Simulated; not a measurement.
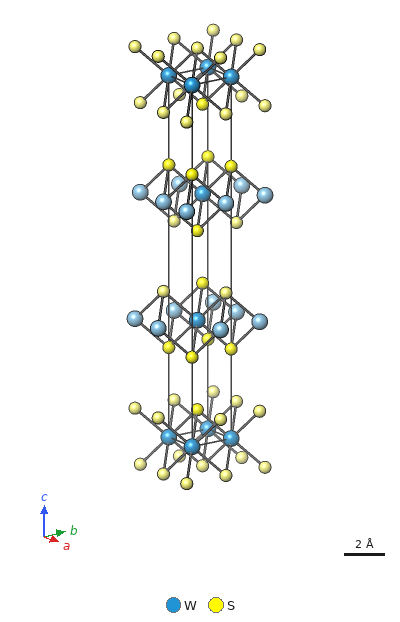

*The input geometry (ball-and-stick view of the cell 3 times as large as that of the calculation, set on its symmetry axes, seen slightly off an axis; neighbours outside the cell are drawn fainter).*

Near neighbours in the crystal (not all of them lie inside the picture): W has 6 S at 2.41 Å; S has 3 W at 2.41 Å.

**Geometry relaxation of WS₂ (part 1 of 2)**

The run: geometry relaxation of WS₂ (R-3m, 3 atoms in the cell). Method and program: DFT, r2SCAN+rVV10, plane waves, PAW, no spin polarisation.

The structure was built on a prototype by a generator. The geometry comes from this level: PBEsol.

**The program's output**
```
basis.fft_grid_basis auto: the FFT boxes are laid along the combinations [[1, 0, -1], [0, 1, -1], [0, 0, 1]] of the cell's own vectors, 3.160, 3.160 and 6.394 Å long. The dense box has 27×27×54 points. Along the cell's own vectors, as sized, it would have 54×54×54, 4.00 times as many. Of the 12 symmetry operations that the crystal satisfies within crystal.symmetry.tolerance (time reversal apart; of a slab, those that keep its plane) the dense box along the cell's own vectors carries 12, and the one as laid loses 8 of those. basis.fft_grid_basis: typed keeps the cell's own vectors: state it where this run's energies or levels are differenced outside the engine with another run's, or held beside a run that keeps those vectors.
Engine: dft, x86_64-unknown-linux-gnu
Pseudopotentials: kind: paw
Pseudopotential: W, paw, valence charge 14, recommended cutoff 500 eV (meta_gga), W.paw
Pseudopotential: S, paw, valence charge 6, recommended cutoff 500 eV (meta_gga), S.paw
Functional definition: r2SCAN+rVV10
  parameter k0 = 0.174
  parameter k1 = 0.065
  parameter a1 = 4.9479
  exchange = r2scan_x(k0 = k0, k1 = k1, a1 = a1)
  correlation = r2scan_c + rvv10(11.95, 0.0093)
Crystal: 3 atoms, lattice volume = 52.999 Å³
Basis set: ecut = 500 eV, 1349 PW (Γ), FFT grids on a1−a3, a2−a3, a3, exchange–correlation on 108×108×216 points (64 copies of the dense FFT grid, shifted against one another)
Bands: 17, of which v1, the nominal top of the filled ones, is band 13 counted from 1 (12 counted from 0)
Symmetry: 12 space group operations
Space group: R-3m (ITA 166), of the structure as read, at distance tolerance 3.8e-5 Å
k-points: 65 of 512
Non-local potential: W, projectors of the file, l = 0: 3, l = 1: 2, l = 2: 2, l = 3: 1
Non-local potential: S, projectors of the file, l = 0: 2, l = 1: 2, l = 2: 2
PAW form: soft (Blöchl's): semilocal exchange-correlation on the pseudo side does not see the compensation charge
rVV10 density: all electrons in the spheres
PAW frozen core: W, regenerated for the run's functional (the file was generated under x = pbe(κ = 0.804, μ = 0.2195149727645171), c = pbe(β = 0.06672455060314922))
PAW frozen core: S, regenerated for the run's functional (the file was generated under x = pbe(κ = 0.804, μ = 0.2195149727645171), c = pbe(β = 0.06672455060314922))
PAW one-centre angular grid: W, 590 points (default); XC on 160 Gauss nodes
PAW one-centre angular grid: S, 302 points (default); XC on 160 Gauss nodes
Initial density: superposition of atomic densities (neutral atoms: chi_scale 0, normalization atom), corrected by the library's trained network
Initial wavefunctions: pseudopotential atomic-orbital guess
Functional: x = r2scan, c = r2scan + rvv10(b = 11.95, C = 0.0093); τ floored in thin density (d = 2e-4 eV/Å³)
SCF iter   1: F=—  HF=-12206.734607 eV  |F-HF|=—  |Δ(HF+E_count)|=         —  Δρ=6.54e-3  dr2=3.40e-2  dr2_τ=7.11e-2  ethr=1.77e-3  ⟨swp⟩=6.1  Hψ=6570  notcnv=0
preconditioner: auto → Kerker (q_TF=auto, 2.423 Å⁻¹)  [metal: Δε(μ)=0.020 eV  Ē_g=9.124 eV  σ=0.030 eV  W_gap=0.16  n_scr=16 (ndim 8)  ℏωp=21.6 eV  f_vac=0.010  D(μ)=1.86/eV (n_scr^D=16)]
SCF iter   2: F=—  HF=-12206.782123 eV  |F-HF|=—  |Δ(HF+E_count)|=   4.75e-2  Δρ=4.29e-3  dr2=2.12e-2  dr2_τ=2.85e-4  ethr=1.31e-4  ⟨swp⟩=2.2  Hψ=2342  notcnv=0
SCF iter   3: F=—  HF=-12206.780850 eV  |F-HF|=—  |Δ(HF+E_count)|=   1.27e-3  Δρ=1.86e-3  dr2=2.86e-3  dr2_τ=6.48e-4  ethr=8.15e-5  ⟨swp⟩=2.1  Hψ=1720  notcnv=0
SCF iter   4: F=—  HF=-12206.780563 eV  |F-HF|=—  |Δ(HF+E_count)|=   2.87e-4  Δρ=8.03e-4  dr2=5.15e-4  dr2_τ=2.42e-5  ethr=1.10e-5  ⟨swp⟩=2.3  Hψ=1678  notcnv=0
SCF iter   5: F=—  HF=-12206.780570 eV  |F-HF|=—  |Δ(HF+E_count)|=   6.68e-6  Δρ=2.52e-4  dr2=7.55e-5  dr2_τ=2.41e-6  ethr=1.98e-6  ⟨swp⟩=2.0  Hψ=1607  notcnv=0
SCF iter   6: F=—  HF=-12206.780571 eV  |F-HF|=—  |Δ(HF+E_count)|=   1.54e-6  Δρ=7.89e-5  dr2=4.04e-6  dr2_τ=1.23e-7  ethr=2.91e-7  ⟨swp⟩=2.0  Hψ=1561  notcnv=0
SCF iter   7: F=—  HF=-12206.780572 eV  |F-HF|=—  |Δ(HF+E_count)|=   1.11e-6  Δρ=1.96e-5  dr2=1.91e-7  dr2_τ=6.26e-9  ethr=1.56e-8  ⟨swp⟩=2.1  Hψ=1635  notcnv=0
SCF iter   8: F=-12206.780572 eV  HF=-12206.780572 eV  |F-HF|=1.33e-9  |Δ(HF+E_count)|=   1.33e-7  Δρ=2.55e-6  dr2=3.88e-9  dr2_τ=1.60e-10  ethr=3.85e-10  ⟨swp⟩=5.1  Hψ=4172  notcnv=0
SCF 1 converged in 8 iterations: F = -12206.780572 eV  dr2 = 3.88e-9
  greatest PAW one-centre occupation: 0.999 electrons in one spin orbital (limit 2), on the W atom at site 0 (counted from 0), in its partial waves of l = 0
relax step   1: F+E_penalty+E_count = -12206.78057247 eV  Δ(F+E_penalty+E_count) = +0.000e0 eV  max|allowed force component| = 9.304e-2 eV/Å  Δτ_max = 0.0000 Å  P = +2.156 GPa  Ω = 52.999 Å³  (8 SCF iters, dr2 threshold 1.00e-7 eV, accepted)
Crystal: 3 atoms, lattice volume = 55.110 Å³
Basis set: ecut = 500 eV, 1397 PW (Γ), FFT grids on a1−a3, a2−a3, a3, exchange–correlation on 108×108×216 points (64 copies of the dense FFT grid, shifted against one another)
rVV10 density: all electrons in the spheres
Initial density: handed on by an earlier stage of this run
Initial wavefunctions: those handed on with the density
iter 1 solved again at ethr=1.66e-4 eV; its pass at ethr=3.10e-3 eV (dr2=4.31e-2 eV) is discarded
SCF iter   1: F=—  HF=-12206.741116 eV  |F-HF|=—  |Δ(HF+E_count)|=         —  Δρ=4.50e-3  dr2=4.43e-2  dr2_τ=4.69e-2  ethr=1.66e-4  ⟨swp⟩=1.0  Hψ=7041  notcnv=0
preconditioner: auto → LDOS  [metal: Δε(μ)=0.015 eV  Ē_g=8.963 eV  σ=0.030 eV  W_gap=0.12  n_scr=16 (ndim 8)  ℏωp=21.2 eV  f_vac=0.014  D(μ)=2.54/eV (n_scr^D=28)  β→1.0]
SCF iter   2: F=—  HF=-12206.784274 eV  |F-HF|=—  |Δ(HF+E_count)|=   4.32e-2  Δρ=2.21e-3  dr2=3.22e-3  dr2_τ=8.47e-4  ethr=1.66e-4  ⟨swp⟩=2.2  Hψ=1846  notcnv=0
SCF iter   3: F=—  HF=-12206.784332 eV  |F-HF|=—  |Δ(HF+E_count)|=   5.84e-5  Δρ=5.38e-4  dr2=1.94e-4  dr2_τ=4.40e-5  ethr=1.24e-5  ⟨swp⟩=2.1  Hψ=1909  notcnv=0
SCF iter   4: F=—  HF=-12206.784331 eV  |F-HF|=—  |Δ(HF+E_count)|=   7.72e-7  Δρ=1.54e-4  dr2=1.07e-5  dr2_τ=2.38e-6  ethr=7.48e-7  ⟨swp⟩=2.0  Hψ=1658  notcnv=0
SCF iter   5: F=—  HF=-12206.784337 eV  |F-HF|=—  |Δ(HF+E_count)|=   5.38e-6  Δρ=2.77e-5  dr2=1.19e-6  dr2_τ=6.75e-8  ethr=4.10e-8  ⟨swp⟩=2.0  Hψ=1695  notcnv=0
SCF iter   6: F=-12206.784337 eV  HF=-12206.784337 eV  |F-HF|=2.39e-8  |Δ(HF+E_count)|=   2.71e-7  Δρ=7.97e-6  dr2=6.06e-8  dr2_τ=2.00e-9  ethr=1.15e-9  ⟨swp⟩=5.1  Hψ=4134  notcnv=0
SCF 2 converged in 6 iterations: F = -12206.784337 eV  dr2 = 6.06e-8
relax step   2: F+E_penalty+E_count = -12206.78433685 eV  Δ(F+E_penalty+E_count) = -3.764e-3 eV  max|allowed force component| = 1.196e-2 eV/Å  Δτ_max = 0.0240 Å  P = -1.322 GPa  Ω = 55.110 Å³  energy of the carried Pulay correction = -5.792e-4 eV  (6 SCF iters, dr2 threshold 3.00e-7 eV, accepted)
Crystal: 3 atoms, lattice volume = 53.960 Å³
Basis set: ecut = 500 eV, 1367 PW (Γ), FFT grids on a1−a3, a2−a3, a3, exchange–correlation on 108×108×216 points (64 copies of the dense FFT grid, shifted against one another)
rVV10 density: all electrons in the spheres
iter 1 solved again at ethr=2.41e-5 eV; its pass at ethr=3.10e-3 eV (dr2=6.27e-3 eV) is discarded
SCF iter   1: F=—  HF=-12206.779482 eV  |F-HF|=—  |Δ(HF+E_count)|=         —  Δρ=1.90e-3  dr2=6.78e-3  dr2_τ=1.14e-2  ethr=2.41e-5  ⟨swp⟩=1.2  Hψ=6951  notcnv=0
preconditioner: auto → Kerker (q_TF=auto, 2.416 Å⁻¹)  [metal: Δε(μ)=0.024 eV  Ē_g=9.004 eV  σ=0.030 eV  W_gap=0.20  n_scr=16 (ndim 8)  ℏωp=21.4 eV  f_vac=0.009  D(μ)=2.02/eV (n_scr^D=16)]
SCF iter   2: F=—  HF=-12206.790208 eV  |F-HF|=—  |Δ(HF+E_count)|=   1.07e-2  Δρ=1.15e-3  dr2=8.56e-4  dr2_τ=1.61e-4  ethr=2.41e-5  ⟨swp⟩=2.0  Hψ=1943  notcnv=0
SCF iter   3: F=—  HF=-12206.790198 eV  |F-HF|=—  |Δ(HF+E_count)|=   1.02e-5  Δρ=6.01e-4  dr2=4.03e-4  dr2_τ=9.40e-6  ethr=3.29e-6  ⟨swp⟩=2.0  Hψ=1681  notcnv=0
SCF iter   4: F=—  HF=-12206.790165 eV  |F-HF|=—  |Δ(HF+E_count)|=   3.28e-5  Δρ=1.95e-4  dr2=7.23e-5  dr2_τ=1.34e-6  ethr=1.55e-6  ⟨swp⟩=2.0  Hψ=1536  notcnv=0
SCF iter   5: F=—  HF=-12206.790155 eV  |F-HF|=—  |Δ(HF+E_count)|=   9.97e-6  Δρ=5.66e-5  dr2=5.37e-6  dr2_τ=1.76e-7  ethr=2.78e-7  ⟨swp⟩=2.0  Hψ=1367  notcnv=0
SCF iter   6: F=-12206.790155 eV  HF=-12206.790155 eV  |F-HF|=1.97e-8  |Δ(HF+E_count)|=   2.82e-7  Δρ=1.11e-5  dr2=1.04e-7  dr2_τ=3.86e-9  ethr=1.15e-9  ⟨swp⟩=4.3  Hψ=4917  notcnv=0
SCF 3 converged in 6 iterations: F = -12206.790155 eV  dr2 = 1.04e-7
relax step   3: F+E_penalty+E_count = -12206.79015490 eV  Δ(F+E_penalty+E_count) = -5.818e-3 eV  max|allowed force component| = 9.778e-4 eV/Å  Δτ_max = 0.0196 Å  P = -0.066 GPa  Ω = 53.960 Å³  energy of the carried Pulay correction = -2.664e-4 eV  (6 SCF iters, dr2 threshold 3.00e-7 eV, accepted)
Crystal: 3 atoms, lattice volume = 53.928 Å³
rVV10 density: all electrons in the spheres
iter 1 solved again at ethr=1.84e-7 eV; its pass at ethr=3.10e-3 eV (dr2=4.80e-5 eV) is discarded
SCF iter   1: F=—  HF=-12206.790160 eV  |F-HF|=—  |Δ(HF+E_count)|=         —  Δρ=1.65e-4  dr2=4.55e-5  dr2_τ=4.46e-5  ethr=1.84e-7  ⟨swp⟩=2.6  Hψ=6645  notcnv=0
preconditioner: auto → Kerker (q_TF=auto, 2.416 Å⁻¹)  [metal: Δε(μ)=0.017 eV  Ē_g=9.012 eV  σ=0.030 eV  W_gap=0.14  n_scr=16 (ndim 8)  ℏωp=21.5 eV  f_vac=0.010  D(μ)=2.05/eV (n_scr^D=16)]
SCF iter   2: F=—  HF=-12206.790191 eV  |F-HF|=—  |Δ(HF+E_count)|=   3.13e-5  Δρ=4.90e-5  dr2=2.93e-6  dr2_τ=8.55e-7  ethr=1.75e-7  ⟨swp⟩=2.6  Hψ=1789  notcnv=0
SCF iter   3: F=—  HF=-12206.790191 eV  |F-HF|=—  |Δ(HF+E_count)|=   9.06e-8  Δρ=2.76e-5  dr2=1.36e-6  dr2_τ=2.06e-8  ethr=1.13e-8  ⟨swp⟩=1.4  Hψ=1261  notcnv=0
SCF iter   4: F=—  HF=-12206.790191 eV  |F-HF|=—  |Δ(HF+E_count)|=   1.33e-7  Δρ=8.05e-6  dr2=5.97e-8  dr2_τ=1.37e-9  ethr=5.22e-9  ⟨swp⟩=2.1  Hψ=1557  notcnv=0
SCF iter   5: F=-12206.790191 eV  HF=-12206.790191 eV  |F-HF|=7.28e-9  |Δ(HF+E_count)|=  3.53e-10  Δρ=2.95e-6  dr2=1.15e-8  dr2_τ=8.43e-10  ethr=1.26e-10  ⟨swp⟩=5.0  Hψ=4156  notcnv=0
SCF 4 converged in 5 iterations: F = -12206.790191 eV  dr2 = 1.15e-8
relax step   4: F+E_penalty+E_count = -12206.79019116 eV  Δ(F+E_penalty+E_count) = -3.626e-5 eV  max|allowed force component| = 3.046e-3 eV/Å  Δτ_max = 0.0002 Å  P = +0.024 GPa  Ω = 53.928 Å³  energy of the carried Pulay correction = -2.576e-4 eV  (5 SCF iters, dr2 threshold 3.28e-8 eV, accepted)
rVV10 density: all electrons in the spheres
Initial wavefunctions: pseudopotential atomic-orbital guess (no wavefunctions were taken with the density)
iter 1 solved again at ethr=3.10e-7 eV; its pass at ethr=3.10e-3 eV (dr2=8.07e-5 eV) is discarded
SCF iter   1: F=—  HF=-12206.790479 eV  |F-HF|=—  |Δ(HF+E_count)|=         —  Δρ=4.86e-5  dr2=1.35e-7  dr2_τ=1.50e-6  ethr=3.10e-7  ⟨swp⟩=3.0  Hψ=9471  notcnv=0
preconditioner: auto → Kerker (q_TF=auto, 2.416 Å⁻¹)  [metal: Δε(μ)=0.016 eV  Ē_g=9.013 eV  σ=0.030 eV  W_gap=0.13  n_scr=16 (ndim 8)  ℏωp=21.5 eV  f_vac=0.010  D(μ)=2.05/eV (n_scr^D=16)]
SCF iter   2: F=—  HF=-12206.790480 eV  |F-HF|=—  |Δ(HF+E_count)|=   9.80e-7  Δρ=2.55e-5  dr2=3.80e-8  dr2_τ=8.15e-8  ethr=5.19e-10  ⟨swp⟩=3.3  Hψ=2252  notcnv=0
SCF iter   3: F=—  HF=-12206.790480 eV  |F-HF|=—  |Δ(HF+E_count)|=   1.83e-7  Δρ=1.67e-6  dr2=2.88e-9  dr2_τ=8.92e-10  ethr=1.46e-10  ⟨swp⟩=2.0  Hψ=1886  notcnv=0
SCF iter   4: F=—  HF=-12206.790480 eV  |F-HF|=—  |Δ(HF+E_count)|=  2.47e-10  Δρ=6.65e-7  dr2=5.90e-10  dr2_τ=5.74e-11  ethr=1.11e-11  ⟨swp⟩=1.6  Hψ=1147  notcnv=0
SCF iter   5: F=—  HF=-12206.790480 eV  |F-HF|=—  |Δ(HF+E_count)|=  1.29e-10  Δρ=2.79e-7  dr2=8.49e-11  dr2_τ=1.37e-11  ethr=2.27e-12  ⟨swp⟩=2.0  Hψ=1589  notcnv=0
SCF iter   6: F=-12206.790480 eV  HF=-12206.790480 eV  |F-HF|=1.64e-11  |Δ(HF+E_count)|=  1.82e-12  Δρ=1.06e-7  dr2=3.20e-12  dr2_τ=1.40e-12  ethr=1.00e-12  ⟨swp⟩=7.0  Hψ=5318  notcnv=0
SCF 5 converged in 6 iterations: F = -12206.790480 eV  dr2 = 3.20e-12
relax step   5: F+E_penalty+E_count = -12206.79048049 eV  Δ(F+E_penalty+E_count) = -2.893e-4 eV  max|allowed force component| = 3.114e-3 eV/Å  Δτ_max = 0.0000 Å  P = +0.026 GPa  Ω = 53.928 Å³  stress off target by 3.03e-2 GPa  SCF on the basis re-selected at this cell (its energy is not comparable with the rows above)  (6 SCF iters)
```

Run time: the r2SCAN+rVV10 relaxation behind this (3 atoms in its input) needed 77 s on 2 threads of Intel Xeon at 2.5 GHz (Skylake/Cascade Lake), with a peak memory of 0.61 GiB. The command was `dft run input.yaml --threads 2 --pin off --max-ram 2211MiB --backend cpu --events-out ev --progress --plain --runs-dir out`. The host was shared, and the program was a development build.
